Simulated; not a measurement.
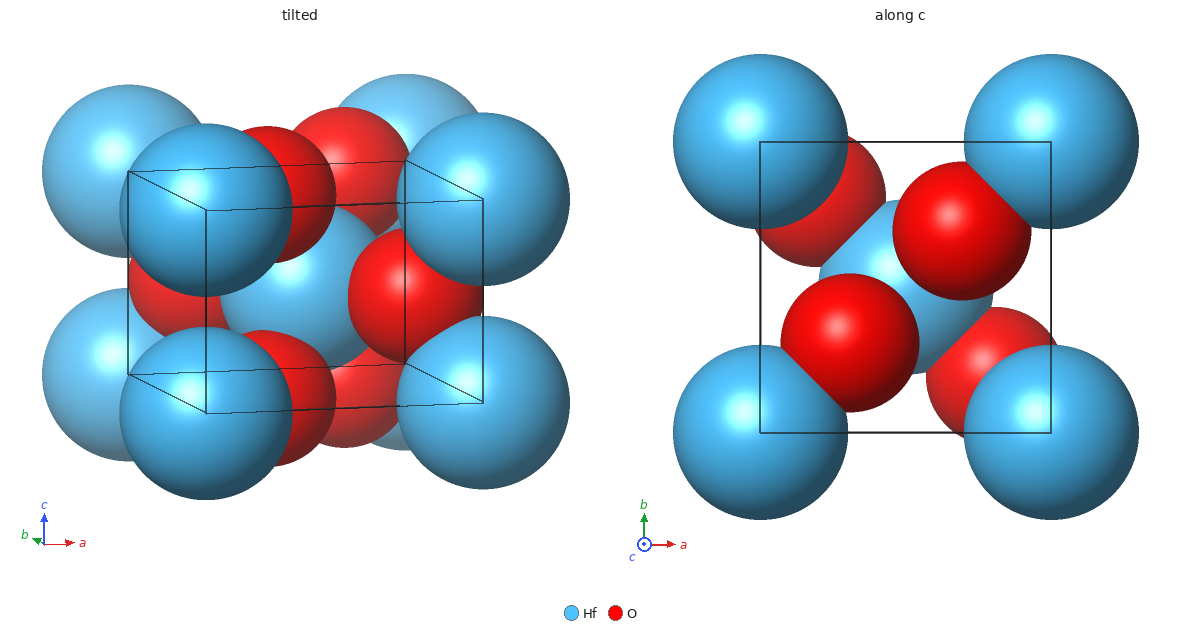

A space-filling picture of a crystal structure, seen slightly off an axis and along the c axis. The wireframe shows the conventional unit cell.

HfO$_{2}$, rutile, space group P4_2/mnm (No. 136), a = 4.645 Å, b = 4.645 Å, c = 3.314 Å, α = 90.00°, β = 90.00°, γ = 90.00°. Origin of the cell: a structure type filled with these elements by a generator (whether the compound takes this form wasn't checked). The cell was then strained or its atoms displaced on purpose. The program was used for an electronic-structure calculation on it.

This one geometry was computed with an electronic-structure code (DFT, plane waves, PAW) at four levels of theory: r2SCAN with spin-orbit coupling, r2SCAN, PBE and HSE06. It was relaxed with r2SCAN and then strained.

Q: Which level gives the highest pressure at this volume, and what does that say about its equilibrium volume?

A: Highest: PBE (16.3 GPa), which points to the largest equilibrium volume. Lowest, with the smallest volume: r2SCAN with spin-orbit coupling (10.9 GPa) and r2SCAN (11.2 GPa). Levels within 0.5 GPa of each other can't be told apart.

Q: How does the band gap change with the level of theory?

A: PBE: a gap of 4.08 eV, direct; r2SCAN: a gap of 4.61 eV, direct; r2SCAN with spin-orbit coupling: a gap of 4.62 eV, direct; HSE06: a gap of 5.72 eV, direct.

Q: Collect the results in a table.

A:
| level | cutoff (eV) | k-mesh of the run's cell | gap (eV) | pressure (GPa) |
| --- | --- | --- | --- | --- |
| r2SCAN with spin-orbit coupling | 500 | 6×6×8 | 4.62 | 10.9 |
| r2SCAN | 500 | 6×6×8 | 4.61 | 11.2 |
| PBE | 420 | 6×6×8 | 4.08 | 16.3 |
| HSE06 | 420 | 4×4×4 | 5.72 | 11.5 |

Gaps are taken on the k-mesh, the band path or extra points of each run.

Timing: 4 timed runs behind this (inputs of 6 atoms) took 3.2 to 33 s of wall time each, on 2 threads of AMD EPYC 7R13 (Zen 3), plus one NVIDIA H100 GPU for 2 of the runs. Among them: PBE single point, 3.2 s on 2 threads; r2SCAN single point, 8.6 s on 2 threads; HSE06 single point, 33 s on one NVIDIA H100 GPU, with 2 threads. Each time covers all that its run computed. The hosts were shared, and the program was a development build.
